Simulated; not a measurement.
**MgO$_{5}$: density, localisation and related maps**

Input file:

```
crystal:
  lattice:
    - [4.0241006627, 0.0, 0.0]
    - [-2.0120503314, 3.4849734013, 0.0]
    - [0.0, 0.0, 3.8398613602]
  atoms:
    - { symbol: Mg, position: [0.0, 0.0, 0.5] }
    - { symbol: O, position: [0.3333333333, 0.6666666667, 0.5], spin: -0.46 }
    - { symbol: O, position: [0.6666666667, 0.3333333333, 0.5], spin: -0.46 }
    - { symbol: O, position: [0.0, 0.0, 0.0], spin: 0.33 }
    - { symbol: O, position: [0.3333333333, 0.6666666667, 0.0], spin: 0.33 }
    - { symbol: O, position: [0.6666666667, 0.3333333333, 0.0], spin: 0.33 }
basis:
  ecutwfc: 420
kpoints:
  mp_grid: { grid: [12, 12, 10] }
hamiltonian:
  xc: pbe
scf:
  occupations: { method: gaussian, width: 0.1 }
output:
  forces: true
  stress: true
  eigenvalues: true
  populations: true
  write_density: true
  write_potential: true
  elf: true
  volumetric_format: npy
magnetization:
  spin_polarized: true
relax:
  adjacent_minimum: "off"
  f_tol: 0.01
  max_steps: 80
  cell: { stress_tol: 0.05 }
```

Launched as:

```sh
dft run input.yaml --threads 1 --pin off --max-ram 2560MiB --backend cpu --events-out ev --progress --plain --runs-dir out
```

Below, planes, directions and counts refer to the conventional cell (a = 4.25 Å, b = 4.25 Å, c = 3.68 Å, α = 90.00°, β = 90.00°, γ = 120.00°).

The fields are those of the run's last geometry, not of the input's.

Space group P6/mmm; a structure generated by program, which may or may not match a known phase; spin-polarised.

Method: DFT PBE, scalar-relativistic, plane waves, PAW.

In a PAW calculation such maps are meaningful between the atoms, not at the nuclei.

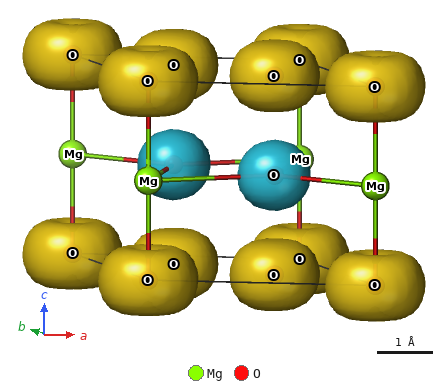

Figure 1. Isosurfaces of the spin density (up minus down) at +0.08 (yellow) and −0.08 e/Å³ (cyan), seen slightly off an axis. Sticks mark near contacts.

Which atoms carry the moments, and with what signs?

Answer. The largest spin moments sit on O: +0.9 μB, +0.7 μB (×2) and −0.3 μB (×2) in one cell of 6 atoms: ferrimagnetic (opposed moments on unlike sites) in this solution. The cell of the calculation (6 atoms) carries 1.9 μB of net spin moment.

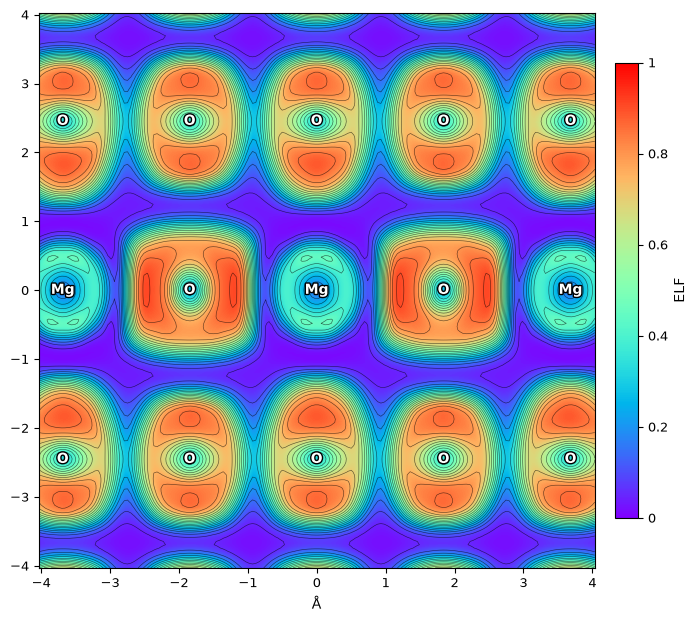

Figure 2. Electron localisation function on the (110) plane of the conventional cell.

Interpret the plot.

Answer. The section cuts through Mg and O sites.
Mg–O (1.84 Å): the ELF peaks at about 0.90 in the valence shell of O, 0.6 Å from its nucleus, and is about 0.40 at the midpoint.

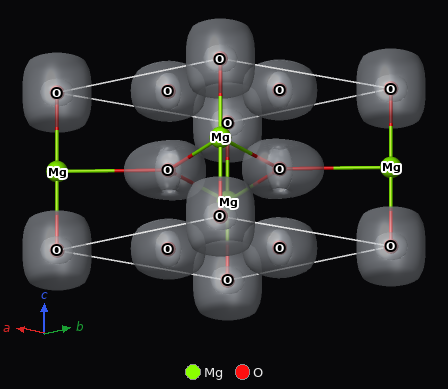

Figure 3. Isosurface of the ELF at 0.7 (grey), seen at an oblique angle. Only the valence region is drawn (cores and ρ < 0.01 e/Å³ removed). Sticks mark near contacts.

Describe the localisation domains.

Answer. At this value the surface marks out five regions wrapped around O (the valence shell of each), counted in one cell of 6 atoms. Regions shared between cells count once.

Does the calculation make it a metal, or give it a gap?

Answer. It is gapless in this calculation (a metal or semimetal).

The PBE cell relaxation behind this (6 atoms in its input) took 5.7 min of wall time on one thread of Arm Neoverse V2, with a peak memory of 0.51 GiB. The host was shared, so the time is rough. The program was a development build.
